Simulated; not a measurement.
## Nudged elastic band, with input and output: TiB9N9 (part 1 of 3)

- system: TiB9N9 (slab, 19 atoms in the cell)
- method: DFT PBE-D3(BJ), scalar-relativistic, plane waves, PAW, spin-polarised

It belongs to a series of runs on one base structure; here: band between the two ends. Figures and captions count atoms from 1; the log counts them from 0 in places.

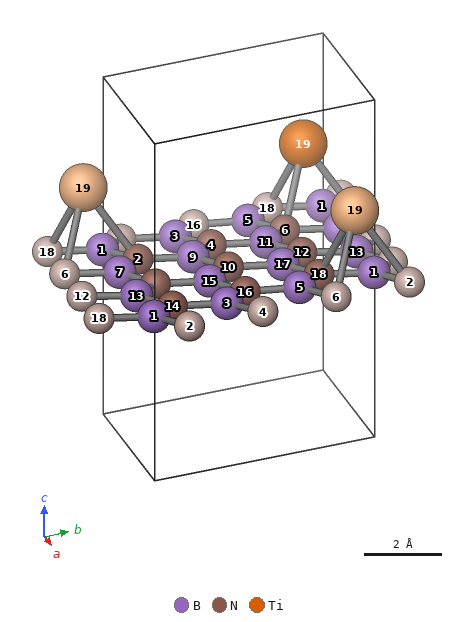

**Figure 1.** The structure as given in the input (ball-and-stick view of the cell of the calculation, with the vacuum cut short, seen slightly off an axis; neighbours outside the cell are drawn fainter; atoms are numbered from 1 in the order of the input). An atom can appear more than once, as a periodic image.

Results in brief

```csv
quantity,value
outcome,converged
"highest image above the start",0.210 eV
"highest image above the end",0.210 eV
electrons treated,84
hardware,"2 threads of Arm Neoverse V2, 24 GiB of memory available, shared host"
wall time,17 min (CPU time 30 min)
peak memory,2 GiB
```

The input
```yaml
crystal:
  lattice:
    - [7.53, 0.0, 0.0]
    - [-3.765, 6.521171, 0.0]
    - [0.0, 0.0, 11.0]
  atoms:
    - { symbol: B, position: [0.00287581, -0.00409214, 0.09321426] }
    - { symbol: "N", position: [0.22650167, 0.10546336, 0.09444817] }
    - { symbol: B, position: [0.0038349, 0.32753216, 0.09015744] }
    - { symbol: "N", position: [0.22651737, 0.43888792, 0.09413073] }
    - { symbol: B, position: [0.00283657, 0.65817453, 0.09316334] }
    - { symbol: "N", position: [0.22648829, 0.77229549, 0.09451078] }
    - { symbol: B, position: [0.34059987, -0.0040566, 0.09316438] }
    - { symbol: "N", position: [0.56140788, 0.10632231, 0.08865358] }
    - { symbol: B, position: [0.33833148, 0.32911524, 0.09493404] }
    - { symbol: "N", position: [0.55990605, 0.43888015, 0.09409691] }
    - { symbol: B, position: [0.3383286, 0.66045366, 0.09502465] }
    - { symbol: "N", position: [0.55989471, 0.77226485, 0.09414745] }
    - { symbol: B, position: [0.67124735, -0.00505339, 0.09016683] }
    - { symbol: "N", position: [0.89246506, 0.1063144, 0.08869466] }
    - { symbol: B, position: [0.67124346, 0.32753895, 0.09014366] }
    - { symbol: "N", position: [0.89245761, 0.43736809, 0.08863981] }
    - { symbol: B, position: [0.66966755, 0.66045263, 0.09494659] }
    - { symbol: "N", position: [0.89332018, 0.77228213, 0.09445205] }
    - { symbol: Ti, position: [0.1157226, 0.88290354, 0.27512898], spin: 1.86 }
magnetization:
  spin_polarized: true
basis:
  ecutwfc: 420.0
kpoints:
  mp_grid: { grid: [2, 2, 1] }
hamiltonian:
  xc: pbe
  dispersion: d3bj
scf:
  occupations: { method: gaussian, width: 0.02 }
  lower_state_search: "off"
neb:
  images: 5
  f_tol: 0.05
  initial_path: idpp
  max_iterations: 36
  final_atoms:
    - { symbol: B, position: [0.00458068, -0.00505339, 0.09016683] }
    - { symbol: "N", position: [0.22579839, 0.1063144, 0.08869466] }
    - { symbol: B, position: [0.00457679, 0.32753895, 0.09014366] }
    - { symbol: "N", position: [0.22579094, 0.43736809, 0.08863981] }
    - { symbol: B, position: [0.00300088, 0.66045263, 0.09494659] }
    - { symbol: "N", position: [0.22665351, 0.77228213, 0.09445205] }
    - { symbol: B, position: [0.33620914, -0.00409214, 0.09321426] }
    - { symbol: "N", position: [0.559835, 0.10546336, 0.09444817] }
    - { symbol: B, position: [0.33716823, 0.32753216, 0.09015744] }
    - { symbol: "N", position: [0.5598507, 0.43888792, 0.09413073] }
    - { symbol: B, position: [0.3361699, 0.65817453, 0.09316334] }
    - { symbol: "N", position: [0.55982162, 0.77229549, 0.09451078] }
    - { symbol: B, position: [0.6739332, -0.0040566, 0.09316438] }
    - { symbol: "N", position: [0.89474121, 0.10632231, 0.08865358] }
    - { symbol: B, position: [0.67166481, 0.32911524, 0.09493404] }
    - { symbol: "N", position: [0.89323938, 0.43888015, 0.09409691] }
    - { symbol: B, position: [0.67166193, 0.66045366, 0.09502465] }
    - { symbol: "N", position: [0.89322804, 0.77226485, 0.09414745] }
    - { symbol: Ti, position: [0.44905593, 0.88290354, 0.27512898] }
  order_check: true
```

Command:
```bash
dft run input.yaml --threads 2 --pin off --max-ram 5120MiB --backend cpu --events-out ev --progress --plain --runs-dir out
```

Output
```
Warning: neb: disabling space-group detection — the band's intermediate images generally break the endpoint symmetry, so no spatial operation reduces the k-mesh or symmetrises the density, except that a semilocal band can use its path's symmetry ahead of convergence; time reversal is kept, so that k and −k are solved as one point where they differ and the mesh holds both, and exact exchange and, on two spinor components, a DFT+U term hold to it where the run has them: on two components no moment then forms, and a state that bears one, which a typed moment (crystal.atoms[].spin; refused beside efield: under a hybrid functional) reaches, can lie lower, under hf by electronvolts; crystal.symmetry.detect: false (a key that needs symmetry detection or time reversal refuses this as the deck is read) with time_reversal: false beside it drops time reversal too
Engine: dft, aarch64-unknown-linux-gnu
Pseudopotentials: kind: paw
Pseudopotential: B, paw, valence charge 3, recommended cutoff 420 eV (normal), B.paw
Pseudopotential: N, paw, valence charge 5, recommended cutoff 420 eV (normal), N.paw
Pseudopotential: Ti, paw, valence charge 12, recommended cutoff 420 eV (normal), Ti.paw
Functional definition: PBE
  parameter kappa = 0.804
  parameter beta = 0.06672455060314922
  exchange = pbe_x(kappa = kappa, mu = beta*pi^2/3)
  correlation = pbe_c(beta = beta)
parallel-image band execution: 2 concurrent image workers
NEB image 0
Crystal: 19 atoms, lattice volume = 540.149 Å³
Basis set: ecut = 420 eV, 10609 PW (Γ), exchange–correlation on 108×108×150 points (8 copies of the dense FFT grid, shifted against one another)
Bands: 62, of which v1, the nominal top of the filled ones, is band 42 counted from 1 (41 counted from 0)
Symmetry: 1 space group operations
k-points: 4
Non-local potential: B, projectors of the file, l = 0: 2, l = 1: 2, l = 2: 1
Non-local potential: N, projectors of the file, l = 0: 2, l = 1: 2, l = 2: 1
Non-local potential: Ti, projectors of the file, l = 0: 3, l = 1: 2, l = 2: 3, l = 3: 1
PAW form: soft (Blöchl's): semilocal exchange-correlation on the pseudo side does not see the compensation charge
PAW one-centre angular grid: B, 110 points (default); XC on 64 Gauss nodes
PAW one-centre angular grid: N, 110 points (default); XC on 64 Gauss nodes
PAW one-centre angular grid: Ti, 590 points (default); XC on 64 Gauss nodes
Initial density: superposition of atomic densities (neutral atoms: chi_scale 0, normalization atom)
Starting moments: Σ|m| = 1.86 μB on 1 of 19 sites
Initial wavefunctions: pseudopotential atomic-orbital guess
Functional: x = pbe(κ = 0.804, μ = 0.2195149727645171), c = pbe(β = 0.06672455060314922)
SCF iter   1: F=—  HF=-7395.706946 eV  |F-HF|=—  |Δ(HF+E_count)|=         —  Δρ=4.86e-2 (↑4.86e-2 ↓4.60e-2)  dr2=5.83e1  dr2_m=8.16e-1  M=0.767 μB ∫|m|=1.162 μB  β_m=0.30  ethr=3.10e-3  ⟨swp⟩=8.5  Hψ=2699  notcnv=0  defer=23
preconditioner: auto → LDOS  [metal: Δε(μ)=0.002 eV  Ē_g=12.651 eV  σ=0.020 eV  W_gap=0.05  n_scr=72 (ndim 8)  ℏωp=12.2 eV  f_vac=0.552  D(μ)=42.24/eV (n_scr^D=486)]
spin=Collinear: LDOS preconditioning applied to the charge; magnetization (m = ρ↑ − ρ↓) channel mixes plain (no charge-response kernel on spin).
SCF iter   2: F=—  HF=-7386.332295 eV  |F-HF|=—  |Δ(HF+E_count)|=    9.37e0  Δρ=3.26e-2 (↑3.26e-2 ↓3.04e-2)  dr2=3.01e1  dr2_m=2.36e-1  M=1.453 μB ∫|m|=1.585 μB  β_m=0.30  ethr=3.10e-3  ⟨swp⟩=3.0  Hψ=944  notcnv=0  defer=109
preconditioner: auto → Resta (q_TF=auto, 2.001 Å⁻¹)  ε∞=2.0  [insulator: Δε(μ)=0.029 eV  Ē_g=12.026 eV  σ=0.020 eV  W_gap=0.60  n_scr=72 (ndim 8)  ℏωp=12.2 eV  f_vac=0.554  D(μ)=24.96/eV (n_scr^D=226)  ε∞_Penn≈2.0  vacuum switching on, ρ_ref=1.0e-2 e/Å³]
spin=Collinear: Resta preconditioning applied to the charge; magnetization (m = ρ↑ − ρ↓) channel mixes plain (no charge-response kernel on spin).
SCF iter   3: F=—  HF=-7377.234118 eV  |F-HF|=—  |Δ(HF+E_count)|=    9.10e0  Δρ=1.44e-2 (↑1.41e-2 ↓1.44e-2)  dr2=1.82e0  dr2_m=2.61e-1  M=3.144 μB ∫|m|=3.145 μB  β_m=1.00  ethr=3.10e-3  ⟨swp⟩=6.5  Hψ=1678  notcnv=0  defer=106
SCF iter   4: F=—  HF=-7378.061065 eV  |F-HF|=—  |Δ(HF+E_count)|=   8.27e-1  Δρ=1.06e-2 (↑1.06e-2 ↓8.15e-3)  dr2=1.21e0  dr2_m=1.08e-1  M=4.000 μB ∫|m|=4.005 μB  β_m=1.00  ethr=2.16e-3  ⟨swp⟩=3.4  Hψ=832  notcnv=0  defer=105
SCF iter   5: F=—  HF=-7378.304641 eV  |F-HF|=—  |Δ(HF+E_count)|=   2.44e-1  Δρ=6.81e-3 (↑6.81e-3 ↓5.70e-3)  dr2=4.72e-1  dr2_m=2.49e-2  M=4.000 μB ∫|m|=4.006 μB  β_m=0.30  ethr=1.44e-3  ⟨swp⟩=3.2  Hψ=810  notcnv=0  defer=105
SCF iter   6: F=—  HF=-7378.593645 eV  |F-HF|=—  |Δ(HF+E_count)|=   2.89e-1  Δρ=4.73e-3 (↑4.73e-3 ↓1.25e-3)  dr2=2.41e-1  dr2_m=3.30e-2  M=4.000 μB ∫|m|=4.005 μB  β_m=0.30  ethr=5.62e-4  ⟨swp⟩=4.6  Hψ=778  notcnv=0  defer=105
Mixer restart at iter 6: flushing history
spin-set hold released at iteration 6 (site moments contracting): the magnetisation degrees of freedom join the quasi-Newton model from the next iteration; the mixer history was flushed
SCF iter   7: F=—  HF=-7378.598181 eV  |F-HF|=—  |Δ(HF+E_count)|=   4.54e-3  Δρ=1.43e-3 (↑1.43e-3 ↓9.61e-4)  dr2=2.83e-2  dr2_m=2.18e-3  M=4.000 μB ∫|m|=4.010 μB  β_m=0.28  ethr=2.87e-4  ⟨swp⟩=3.9  Hψ=741  notcnv=0  defer=105
SCF iter   8: F=—  HF=-7378.609402 eV  |F-HF|=—  |Δ(HF+E_count)|=   1.12e-2  Δρ=8.06e-4 (↑8.06e-4 ↓6.86e-4)  dr2=5.29e-3  dr2_m=1.59e-3  M=4.000 μB ∫|m|=4.010 μB  β_m=0.56  ethr=3.37e-5  ⟨swp⟩=3.6  Hψ=575  notcnv=0  defer=105
SCF iter   9: F=—  HF=-7378.636215 eV  |F-HF|=—  |Δ(HF+E_count)|=   2.68e-2  Δρ=3.00e-4 (↑3.00e-4 ↓1.07e-4)  dr2=7.75e-4  dr2_m=1.01e-4  M=4.000 μB ∫|m|=4.014 μB  β_m=0.60  ethr=6.30e-6  ⟨swp⟩=5.1  Hψ=896  notcnv=0  defer=105
SCF iter  10: F=—  HF=-7378.636507 eV  |F-HF|=—  |Δ(HF+E_count)|=   2.92e-4  Δρ=6.84e-5 (↑6.71e-5 ↓6.84e-5)  dr2=6.53e-5  dr2_m=1.01e-5  M=4.000 μB ∫|m|=4.014 μB  β_m=0.66  ethr=9.23e-7  ⟨swp⟩=3.4  Hψ=891  notcnv=0  defer=105
SCF iter  11: F=—  HF=-7378.636762 eV  |F-HF|=—  |Δ(HF+E_count)|=   2.54e-4  Δρ=3.80e-5 (↑3.80e-5 ↓1.65e-5)  dr2=1.12e-5  dr2_m=2.08e-6  M=4.000 μB ∫|m|=4.015 μB  β_m=0.72  ethr=7.77e-8  ⟨swp⟩=2.6  Hψ=860  notcnv=0  defer=105
SCF iter  12: F=—  HF=-7378.636895 eV  |F-HF|=—  |Δ(HF+E_count)|=   1.33e-4  Δρ=1.16e-5 (↑1.16e-5 ↓9.26e-6)  dr2=1.62e-6  dr2_m=2.22e-7  M=4.000 μB ∫|m|=4.015 μB  β_m=0.71  ethr=1.33e-8  ⟨swp⟩=3.1  Hψ=969  notcnv=0  defer=105
SCF iter  13: F=—  HF=-7378.636888 eV  |F-HF|=—  |Δ(HF+E_count)|=   7.16e-6  Δρ=4.71e-6 (↑4.71e-6 ↓3.90e-6)  dr2=2.87e-7  dr2_m=3.11e-8  M=4.000 μB ∫|m|=4.015 μB  β_m=0.68  ethr=1.93e-9  ⟨swp⟩=2.0  Hψ=773  notcnv=0  defer=105
SCF iter  14: F=-7378.636888 eV  HF=-7378.636888 eV  |F-HF|=1.15e-7  |Δ(HF+E_count)|=   2.82e-9  Δρ=1.73e-6 (↑1.73e-6 ↓9.72e-7)  dr2=2.02e-8  dr2_m=4.99e-9  M=4.000 μB ∫|m|=4.015 μB  ethr=1.19e-10  ⟨swp⟩=4.6  Hψ=1499  notcnv=0
SCF 1 converged in 14 iterations: F = -7378.636888 eV  dr2 = 2.02e-8
  greatest PAW one-centre occupation: 0.999 electrons in one spin orbital (limit 2), on the Ti atom at site 18 (counted from 0), in its partial waves of l = 0
NSCF: frozen V_eff on 4 k-points
NEB image 6
SCF iter   1: F=—  HF=-7395.706721 eV  |F-HF|=—  |Δ(HF+E_count)|=         —  Δρ=4.86e-2 (↑4.86e-2 ↓4.60e-2)  dr2=5.83e1  dr2_m=8.15e-1  M=0.762 μB ∫|m|=1.166 μB  β_m=0.30  ethr=3.10e-3  ⟨swp⟩=8.2  Hψ=2639  notcnv=0  defer=25
preconditioner: auto → LDOS  [metal: Δε(μ)=0.002 eV  Ē_g=12.650 eV  σ=0.020 eV  W_gap=0.04  n_scr=72 (ndim 8)  ℏωp=12.2 eV  f_vac=0.552  D(μ)=42.25/eV (n_scr^D=486)]
spin=Collinear: LDOS preconditioning applied to the charge; magnetization (m = ρ↑ − ρ↓) channel mixes plain (no charge-response kernel on spin).
SCF iter   2: F=—  HF=-7386.333435 eV  |F-HF|=—  |Δ(HF+E_count)|=    9.37e0  Δρ=3.27e-2 (↑3.27e-2 ↓3.04e-2)  dr2=3.01e1  dr2_m=2.37e-1  M=1.451 μB ∫|m|=1.584 μB  β_m=0.30  ethr=3.10e-3  ⟨swp⟩=3.0  Hψ=944  notcnv=0  defer=109
preconditioner: auto → Resta (q_TF=auto, 2.001 Å⁻¹)  ε∞=2.0  [insulator: Δε(μ)=0.029 eV  Ē_g=12.024 eV  σ=0.020 eV  W_gap=0.60  n_scr=72 (ndim 8)  ℏωp=12.2 eV  f_vac=0.554  D(μ)=25.19/eV (n_scr^D=226)  ε∞_Penn≈2.0  vacuum switching on, ρ_ref=1.0e-2 e/Å³]
spin=Collinear: Resta preconditioning applied to the charge; magnetization (m = ρ↑ − ρ↓) channel mixes plain (no charge-response kernel on spin).
[...]
Mixer restart at iter 5: flushing history
spin-set hold released at iteration 5 (site moments contracting): the magnetisation degrees of freedom join the quasi-Newton model from the next iteration; the mixer history was flushed
NSCF: frozen V_eff on 4 k-points
NEB end point (image 0): max|allowed force component| = 3.938e-3 eV/Å (the criterion of neb.relax_end_points is 1.000e-2)
NEB end point (image 6): max|allowed force component| = 3.938e-3 eV/Å (the criterion of neb.relax_end_points is 1.000e-2)
NEB image 1
preconditioner: auto → Resta (q_TF=auto, 2.001 Å⁻¹)  ε∞=1.9  [insulator: Δε(μ)=0.100 eV  Ē_g=12.598 eV  σ=0.020 eV  W_gap=1.00  n_scr=72 (ndim 8)  ℏωp=12.2 eV  f_vac=0.545  D(μ)=0.03/eV (n_scr^D=0)  ε∞_Penn≈1.9  vacuum switching on, ρ_ref=1.2e-2 e/Å³]
spin=Collinear: Resta preconditioning applied to the charge; magnetization (m = ρ↑ − ρ↓) channel mixes plain (no charge-response kernel on spin).
Mixer restart at iter 7: flushing history
spin-set hold released at iteration 7 (site moments contracting): the magnetisation degrees of freedom join the quasi-Newton model from the next iteration; the mixer history was flushed
NEB image 2
preconditioner: auto → Resta (q_TF=auto, 2.001 Å⁻¹)  ε∞=1.9  [insulator: Δε(μ)=0.167 eV  Ē_g=12.559 eV  σ=0.020 eV  W_gap=1.00  n_scr=72 (ndim 8)  ℏωp=12.2 eV  f_vac=0.542  D(μ)=0.00/eV (n_scr^D=0)  ε∞_Penn≈1.9  vacuum switching on, ρ_ref=1.1e-2 e/Å³]
spin=Collinear: Resta preconditioning applied to the charge; magnetization (m = ρ↑ − ρ↓) channel mixes plain (no charge-response kernel on spin).
Mixer restart at iter 11: flushing history
spin-set hold released at iteration 11 (settled: charge residual and site-moment steps within their bounds): the magnetisation degrees of freedom join the quasi-Newton model from the next iteration; the mixer history was flushed
NEB image 3
preconditioner: auto → Resta (q_TF=auto, 2.001 Å⁻¹)  ε∞=1.9  [insulator: Δε(μ)=0.032 eV  Ē_g=12.549 eV  σ=0.020 eV  W_gap=0.74  n_scr=72 (ndim 8)  ℏωp=12.2 eV  f_vac=0.541  D(μ)=7.39/eV (n_scr^D=34)  ε∞_Penn≈1.9  vacuum switching on, ρ_ref=1.1e-2 e/Å³]
spin=Collinear: Resta preconditioning applied to the charge; magnetization (m = ρ↑ − ρ↓) channel mixes plain (no charge-response kernel on spin).
Mixer restart at iter 10: flushing history
spin-set hold released at iteration 10 (site moments contracting): the magnetisation degrees of freedom join the quasi-Newton model from the next iteration; the mixer history was flushed
NEB image 4
preconditioner: auto → Resta (q_TF=auto, 2.001 Å⁻¹)  ε∞=1.9  [insulator: Δε(μ)=0.168 eV  Ē_g=12.559 eV  σ=0.020 eV  W_gap=1.00  n_scr=72 (ndim 8)  ℏωp=12.2 eV  f_vac=0.541  D(μ)=0.00/eV (n_scr^D=0)  ε∞_Penn≈1.9  vacuum switching on, ρ_ref=1.1e-2 e/Å³]
spin=Collinear: Resta preconditioning applied to the charge; magnetization (m = ρ↑ − ρ↓) channel mixes plain (no charge-response kernel on spin).
Mixer restart at iter 11: flushing history
spin-set hold released at iteration 11 (settled: charge residual and site-moment steps within their bounds): the magnetisation degrees of freedom join the quasi-Newton model from the next iteration; the mixer history was flushed
NEB image 5
preconditioner: auto → Resta (q_TF=auto, 2.001 Å⁻¹)  ε∞=1.9  [insulator: Δε(μ)=0.097 eV  Ē_g=12.596 eV  σ=0.020 eV  W_gap=1.00  n_scr=72 (ndim 8)  ℏωp=12.2 eV  f_vac=0.545  D(μ)=0.04/eV (n_scr^D=0)  ε∞_Penn≈1.9  vacuum switching on, ρ_ref=1.2e-2 e/Å³]
spin=Collinear: Resta preconditioning applied to the charge; magnetization (m = ρ↑ − ρ↓) channel mixes plain (no charge-response kernel on spin).
Mixer restart at iter 7: flushing history
spin-set hold released at iteration 7 (site moments contracting): the magnetisation degrees of freedom join the quasi-Newton model from the next iteration; the mixer history was flushed
NEB iter   1: max|band force component| = 7.483e-1 eV/Å  barrier→ = 0.3010 eV  barrier← = 0.3010 eV  Δτ_max = 0.1081 Å  (118 SCF iters)
  M     (μB):  +4.0000  +4.0000  +4.0000  +4.0000  +4.0000  +4.0000  +4.0000
  M_abs (μB):   4.0146   4.0142   4.0143   4.0133   4.0142   4.0140   4.0146
NEB image 1
Initial density: handed on by an earlier stage of this run
Starting moments: Σ|m| = 1.86 μB on 1 of 19 sites; this step starts from the density that it was given
Initial wavefunctions: those handed on with the density
preconditioner: auto → Resta (q_TF=auto, 2.001 Å⁻¹)  ε∞=2.1  [insulator: Δε(μ)=0.728 eV  Ē_g=13.183 eV  σ=0.020 eV  W_gap=1.00  n_scr=72 (ndim 8)  ℏωp=13.9 eV  f_vac=0.593  D(μ)=0.00/eV (n_scr^D=0)  ε∞_Penn≈2.1  vacuum switching on, ρ_ref=1.3e-2 e/Å³]
spin=Collinear: Resta preconditioning applied to the charge; magnetization (m = ρ↑ − ρ↓) channel mixes plain (no charge-response kernel on spin).
NEB image 2
preconditioner: auto → Resta (q_TF=auto, 2.001 Å⁻¹)  ε∞=2.1  [insulator: Δε(μ)=0.742 eV  Ē_g=13.079 eV  σ=0.020 eV  W_gap=1.00  n_scr=72 (ndim 8)  ℏωp=13.9 eV  f_vac=0.588  D(μ)=0.00/eV (n_scr^D=0)  ε∞_Penn≈2.1  vacuum switching on, ρ_ref=1.2e-2 e/Å³]
spin=Collinear: Resta preconditioning applied to the charge; magnetization (m = ρ↑ − ρ↓) channel mixes plain (no charge-response kernel on spin).
NEB image 3
preconditioner: auto → Resta (q_TF=auto, 2.001 Å⁻¹)  ε∞=2.1  [insulator: Δε(μ)=0.745 eV  Ē_g=13.045 eV  σ=0.020 eV  W_gap=1.00  n_scr=72 (ndim 8)  ℏωp=13.9 eV  f_vac=0.587  D(μ)=0.00/eV (n_scr^D=0)  ε∞_Penn≈2.1  vacuum switching on, ρ_ref=1.2e-2 e/Å³]
spin=Collinear: Resta preconditioning applied to the charge; magnetization (m = ρ↑ − ρ↓) channel mixes plain (no charge-response kernel on spin).
NEB image 4
preconditioner: auto → Resta (q_TF=auto, 2.001 Å⁻¹)  ε∞=2.1  [insulator: Δε(μ)=0.742 eV  Ē_g=13.080 eV  σ=0.020 eV  W_gap=1.00  n_scr=72 (ndim 8)  ℏωp=13.9 eV  f_vac=0.588  D(μ)=0.00/eV (n_scr^D=0)  ε∞_Penn≈2.1  vacuum switching on, ρ_ref=1.2e-2 e/Å³]
spin=Collinear: Resta preconditioning applied to the charge; magnetization (m = ρ↑ − ρ↓) channel mixes plain (no charge-response kernel on spin).
```
